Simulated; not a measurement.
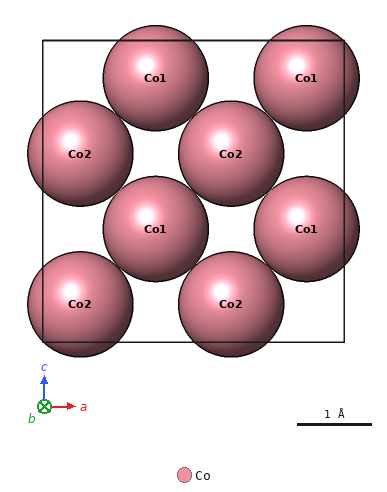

Fig. 1: The input geometry of run A (spheres-only view of the cell 4 times as large as that of the calculation, set on its symmetry axes, along the b axis; atoms are numbered from 1 in the order of the input).

**What a change does: single-point calculation on Co**

System: Co (Fd-3m, 2 atoms in the cell).
Method of run A: DFT, PBE, all-electron LAPW, scalar-relativistic, spin-polarised.

Its volume is 0.58 times that of the source entry. Text and figures count atoms from 1; the logs count them from 0 in places.

### The input, run A
```yaml
crystal:
  lattice:
    - [0.0, 2.0593989676, 2.0593989676]
    - [2.0593989676, 0.0, 2.0593989676]
    - [2.0593989676, 2.0593989676, 0.0]
  atoms:
    - { symbol: Co, position: [-0.125, -0.125, -0.125], spin: 1.7 }
    - { symbol: Co, position: [0.125, 0.125, 0.125], spin: 1.7 }
magnetization:
  spin_polarized: true
kpoints:
  mp_grid: { grid: [15, 15, 15] }
scf:
  occupations: { method: fermi_dirac, width: 0.05 }
hamiltonian:
  xc: pbe
  pseudopotentials: { kind: all_electron, lapw: { basis_error: 0.001 } }
output:
  forces: true
  stress: true
  eigenvalues: true
  populations: true
```

Command:
```bash
dft run input.yaml --threads 1 --pin off --max-ram 3072MiB --backend cpu --events-out ev --progress --plain --runs-dir out
```

Hardware: 1 thread of Arm Neoverse V1, 24 GiB of memory available, shared host.

### Output, shortened to warnings, some set-up lines, iterations and results (run A)
```
WARN: the starting moments were not kept: the SCF closed with an absolute magnetisation of 2.6e-6 μB, where they sum to 3.4 μB in size (2 sites). That is at most 0.1 of that sum. Measured as dr2_m measures the in/out step, that magnetisation stands 1.2e-12 eV from none, at or under the dr2_threshold of 1.0e-7 eV: it is no larger than a step whose dr2_m would equal this threshold. The system may …
Basis set: ecut = 651.4156436063485 eV, 645 PW (Γ), exchange–correlation at level 2
Symmetry: 48 space group operations
k-points: 120 of 3375
Initial density: superposition of atomic densities (chi_scale 0.1, normalization cell)
[...]
SCF iter   1: F=—  HF=-75827.369173 eV  |F-HF|=—  |Δ(HF+E_count)|=         —  Δρ=1.38e-1 (↑1.03e-1 ↓1.38e-1)  dr2=7.54e-1  dr2_m=2.19e0  M=0.653 μB ∫|m|=0.654 μB  β_m=0.30  …
SCF iter   2: F=—  HF=-75827.215121 eV  |F-HF|=—  |Δ(HF+E_count)|=   1.54e-1  Δρ=1.05e-1 (↑7.97e-2 ↓1.05e-1)  dr2=4.59e-1  dr2_m=1.29e0  M=0.477 μB ∫|m|=0.477 μB  β_m=0.65  …
SCF iter   3: F=—  HF=-75826.933228 eV  |F-HF|=—  |Δ(HF+E_count)|=   2.82e-1  Δρ=1.35e-2 (↑1.35e-2 ↓8.07e-3)  dr2=7.98e-2  dr2_m=2.97e-3  M=0.004 μB ∫|m|=0.020 μB  β_m=0.54  …
SCF iter   4: F=—  HF=-75826.860286 eV  |F-HF|=—  |Δ(HF+E_count)|=         —  Δρ=6.03e-3 (↑6.03e-3 ↓3.65e-3)  dr2=1.29e-2  dr2_m=1.35e-3  M=0.005 μB ∫|m|=0.017 μB  β_m=0.77  …
SCF iter   5: F=—  HF=-75826.860314 eV  |F-HF|=—  |Δ(HF+E_count)|=   2.75e-5  Δρ=2.60e-3 (↑2.60e-3 ↓2.51e-3)  dr2=5.14e-3  dr2_m=1.96e-5  M=0.007 μB ∫|m|=0.011 μB  β_m=0.88  …
SCF iter   6: F=—  HF=-75826.859737 eV  |F-HF|=—  |Δ(HF+E_count)|=   5.76e-4  Δρ=5.58e-4 (↑5.58e-4 ↓3.57e-4)  dr2=1.34e-4  dr2_m=6.10e-6  M=-0.002 μB ∫|m|=0.002 μB  β_m=0.94  …
SCF iter   7: F=—  HF=-75826.859715 eV  |F-HF|=—  |Δ(HF+E_count)|=   2.24e-5  Δρ=4.20e-5 (↑3.99e-5 ↓4.20e-5)  dr2=4.57e-7  dr2_m=6.53e-8  M=-0.000 μB ∫|m|=0.000 μB  β_m=0.97  …
SCF iter   8: F=—  HF=-75826.859716 eV  |F-HF|=—  |Δ(HF+E_count)|=   4.73e-7  Δρ=8.32e-6 (↑8.32e-6 ↓8.06e-6)  dr2=2.27e-8  dr2_m=1.82e-9  M=0.000 μB ∫|m|=0.000 μB  β_m=0.99  …
SCF iter   9: F=—  HF=-75826.859716 eV  |F-HF|=—  |Δ(HF+E_count)|=   4.71e-9  Δρ=1.94e-6 (↑1.71e-6 ↓1.94e-6)  dr2=1.34e-9  dr2_m=6.18e-12  M=-0.000 μB ∫|m|=0.000 μB  β_m=0.99 …
SCF iter  10: F=-75826.859716 eV  HF=-75826.859716 eV  |F-HF|=1.46e-11  |Δ(HF+E_count)|=  2.62e-10  Δρ=3.26e-7 (↑3.26e-7 ↓2.11e-7)  dr2=2.02e-11  dr2_m=2.13e-12  M=0.000 μB …
SCF 1 converged in 10 iterations: F = -75826.859716 eV  dr2 = 2.02e-11
WARN: the starting moments were not kept: the SCF closed with an absolute magnetisation of 2.6e-6 μB, where they sum to 3.4 μB in size (2 sites). That is at most 0.1 of that sum. Measured as dr2_m measures the in/out step, that magnetisation stands 1.2e-12 eV from none, at or under the …
the search or the solves at the SCF's close seem to have found levels that the self-consistency loop had missed (the run counts 1). By its estimate they hold under 1e-12 electrons; where the run keeps them, the occupations were computed again with them
SCF converged after 10 iterations
Magnetization: 0.0000 μB (25.0000 up, 25.0000 down)
Absolute magnetization: 0.0000 μB (∫|ρ↑−ρ↓|)
Spin contamination: 0.0000 ħ² per cell (⟨S²⟩ above its minimum at these occupations)
Per-site moments (μB) at R_I (Å): [(8.742444066456301e-7, 0.8917458979464676), (8.742444066456301e-7, 0.8917458979464676)]
Free energy (F): -75826.859716 eV
Harris-Foulkes:  -75826.859716 eV  (|F-HF|=1.46e-11)
Internal energy: -75826.844067 eV  (E = F + TS)
E sigma→0 (E₀):  -75826.851891 eV
Entropy (-TS):   -0.015648 eV (-7.824 meV/atom)
Fermi energy:    25.397096 eV
--- Per-component energies (eV) ---
  E_band       = -12643.788636
  E_kinetic    = 77031.904864
  E_xc         = -3261.494082
[...]
```

The input of run B differs as follows (lines with − go, lines with + come):
```diff
-  pseudopotentials: { kind: all_electron, lapw: { basis_error: 0.001 } }
+  pseudopotentials: { kind: nc }
-  populations: true
```

How does run B compare with run A?

The total energies belong to different models, so their difference says nothing on which is more stable or more accurate. The pressure goes from 237.40 to 235.59 GPa. The SCF takes 16 iterations against 10. The plane waves at Γ go from 645 to 1893. On the same kind of shared host run B took about 0.41 times as long.

### Output, shortened to warnings, some set-up lines, iterations and results (run B)
```
WARN: the starting moments were not kept: the SCF closed with an absolute magnetisation of 3.1e-6 μB, where they sum to 3.4 μB in size (2 sites). That is at most 0.1 of that sum. Measured as dr2_m measures the in/out step, that magnetisation stands 3.6e-12 eV from none, at or under the dr2_threshold of 1.0e-7 eV: it is no larger than a step whose dr2_m would equal this threshold. The system may …
Basis set: ecut = 1306.14654 eV, 1893 PW (Γ), exchange–correlation on 72×72×72 points (8 copies of the dense FFT grid, shifted against one another)
Symmetry: 48 space group operations
k-points: 120 of 3375
Initial density: superposition of atomic densities (chi_scale 0.1, normalization cell)
[...]
SCF iter   1: F=—  HF=-8320.132401 eV  |F-HF|=—  |Δ(HF+E_count)|=         —  Δρ=1.65e-1 (↑1.22e-1 ↓1.65e-1)  dr2=1.42e0  dr2_m=2.96e0  M=1.402 μB ∫|m|=1.403 μB  β_m=0.30  …
SCF iter   2: F=—  HF=-8320.122972 eV  |F-HF|=—  |Δ(HF+E_count)|=   9.43e-3  Δρ=1.25e-1 (↑1.10e-1 ↓1.25e-1)  dr2=6.24e-1  dr2_m=2.03e0  M=1.135 μB ∫|m|=1.139 μB  β_m=0.30  …
SCF iter   3: F=—  HF=-8320.094511 eV  |F-HF|=—  |Δ(HF+E_count)|=   2.85e-2  Δρ=1.00e-1 (↑1.00e-1 ↓9.07e-2)  dr2=6.68e-2  dr2_m=1.43e0  M=0.892 μB ∫|m|=0.901 μB  β_m=0.30  …
SCF iter   4: F=—  HF=-8320.178998 eV  |F-HF|=—  |Δ(HF+E_count)|=   8.45e-2  Δρ=7.63e-2 (↑7.63e-2 ↓7.42e-2)  dr2=2.64e-3  dr2_m=9.03e-1  M=0.763 μB ∫|m|=0.776 μB  β_m=0.30  …
SCF iter   5: F=—  HF=-8320.246385 eV  |F-HF|=—  |Δ(HF+E_count)|=   6.74e-2  Δρ=5.98e-2 (↑5.98e-2 ↓5.92e-2)  dr2=7.22e-4  dr2_m=5.66e-1  M=0.670 μB ∫|m|=0.684 μB  β_m=0.30  …
[... 7 lines ...]
SCF iter  13: F=—  HF=-8320.391924 eV  |F-HF|=—  |Δ(HF+E_count)|=   1.29e-5  Δρ=2.05e-4 (↑1.79e-4 ↓2.05e-4)  dr2=3.35e-6  dr2_m=4.55e-6  M=0.001 μB ∫|m|=0.002 μB  β_m=0.68  …
SCF iter  14: F=—  HF=-8320.391922 eV  |F-HF|=—  |Δ(HF+E_count)|=   1.87e-6  Δρ=3.63e-5 (↑3.63e-5 ↓3.56e-5)  dr2=5.38e-8  dr2_m=1.53e-7  M=0.000 μB ∫|m|=0.000 μB  β_m=0.84  …
SCF iter  15: F=—  HF=-8320.391922 eV  |F-HF|=—  |Δ(HF+E_count)|=   2.07e-7  Δρ=3.87e-6 (↑2.73e-6 ↓3.87e-6)  dr2=7.35e-10  dr2_m=1.49e-9  M=0.000 μB ∫|m|=0.000 μB  β_m=0.92  …
SCF iter  16: F=-8320.391922 eV  HF=-8320.391922 eV  |F-HF|=1.09e-11  |Δ(HF+E_count)|=   2.72e-9  Δρ=2.94e-7 (↑2.94e-7 ↓2.88e-7)  dr2=3.69e-12  dr2_m=9.13e-12  M=-0.000 μB …
SCF 1 converged in 16 iterations: F = -8320.391922 eV  dr2 = 3.69e-12
SCF converged after 16 iterations
Magnetization: -0.0000 μB (17.0000 up, 17.0000 down)
Absolute magnetization: 0.0000 μB (∫|ρ↑−ρ↓|)
Spin contamination: 0.0000 ħ² per cell (⟨S²⟩ above its minimum at these occupations)
Per-site moments (μB) at R_I (Å): [(7.22736415108625e-7, 0.7356903767684815), (7.227364153049568e-7, 0.7356903767684815)]
Free energy (F): -8320.391922 eV
Harris-Foulkes:  -8320.391922 eV  (|F-HF|=1.09e-11)
Internal energy: -8320.376016 eV  (E = F + TS)
E sigma→0 (E₀):  -8320.383969 eV
Entropy (-TS):   -0.015906 eV (-7.953 meV/atom)
Fermi energy:    25.464731 eV
--- Per-component energies (eV) ---
  E_band       = -319.123827
  E_kinetic    = 3734.803809
  E_local      = -6229.408864  (includes V_loc(G=0)·N_el)
  E_nonlocal   = -1026.158795
  E_hartree    = 2181.114452
  E_xc         = -1538.083601
  E_vxc        = -1160.588751  (∫ρ·V_xc dr)
  E_ewald      = -5442.643019
  E_smearing   = -0.015906  (= −TS)
  E_closure    = 0.000000  (closes the sum)
  Σ components = -8320.391922   (vs F -8320.391922, Δ=0.00e0)
--- Forces (eV/Å), atoms counted from 1 ---
  atom   1  Co     0.00000000     0.00000000    -0.00000000
  atom   2  Co    -0.00000000    -0.00000000     0.00000000
  max |Σ_I F_I| component: 1.48e-16 eV/Å
--- Stress (GPa, compression-positive) ---
      235.588756       0.000000      -0.000000
        0.000000     235.588756      -0.000000
       -0.000000       0.000000     235.588756
  P = ⅓ Tr σ = 235.5888 GPa (2355.888 kbar)
```

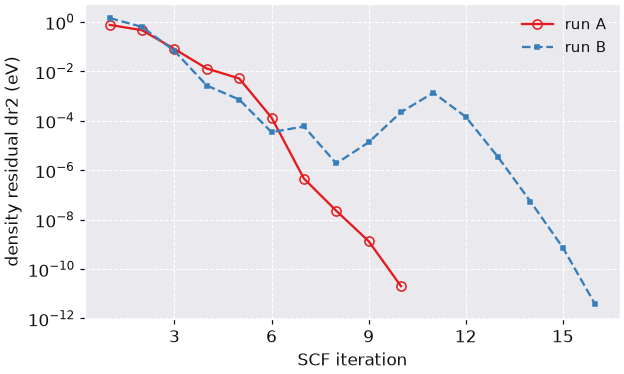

Fig. 2: Convergence of the two runs: density residual dr2 against the SCF iteration. Run A takes 10 iterations in all, and run B takes 16.

### The two runs side by side

```tsv
quantity	run A	run B
outcome	converged	converged
free energy per atom (eV)	−37913.4299	−4160.1960
energy per atom, smearing taken to zero (eV)	−37913.4259	−4160.1920
net moment of the cell (μB)	0.00	0.00
absolute moment of the cell (μB)	0.00	0.00
pressure (GPa)	237.40	235.59
largest force (eV/Å)	0.000	0.000
SCF iterations	10	16
irreducible k-points	120	120
plane waves at Γ	645	1893
wall time (shared host)	2 min	49 s
```

For both runs: Warnings: starting moments were lost or changed. For run A: The cell is under a pressure of 237 GPa at this level, so it is not at its volume of zero pressure. For run B: The cell is under a pressure of 236 GPa at this level, so it is not at its volume of zero pressure.
